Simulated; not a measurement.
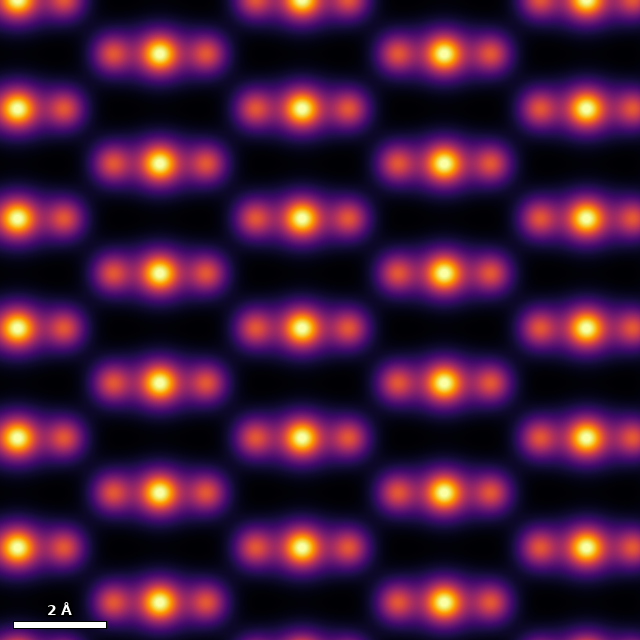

iDPC-like image of a crystal. Simulated as the projected potential of neutral atoms (B = 0.3 Å²) blurred by a 0.50 Å probe, the thin-sample limit of integrated differential phase contrast.

Question: What two-dimensional lattice does the image show, and how large is its cell?

Answer: The pattern repeats on a centred rectangular net of 2.4 × 6.2 Å.

Question: What is the plane group of the image?

Answer: c2mm: perpendicular mirror lines on a centred net, with further twofold points between them.

Question: How many columns does the smallest repeating cell hold, and how many levels of brightness?

Answer: 3 columns in the primitive cell of 7.5 Å², with 2 levels of brightness (about 100, 60 % of the brightest, counted from the darkest point).

The crystal is TiSe (P6_3/mmc, No. 194) seen along [201]. Structure used: the geometry relaxed with DFT r2SCAN, scalar-relativistic, plane waves, PAW; the starting structure was generated, so it need not be a known form of this composition.

Run time: the r2SCAN cell relaxation behind this (4 atoms in its input) needed 2.5 min of wall time on 2 threads of AMD EPYC 7R43 (Zen 3), with a peak memory of 1 GiB. The host was shared with other jobs. The program was a development build.
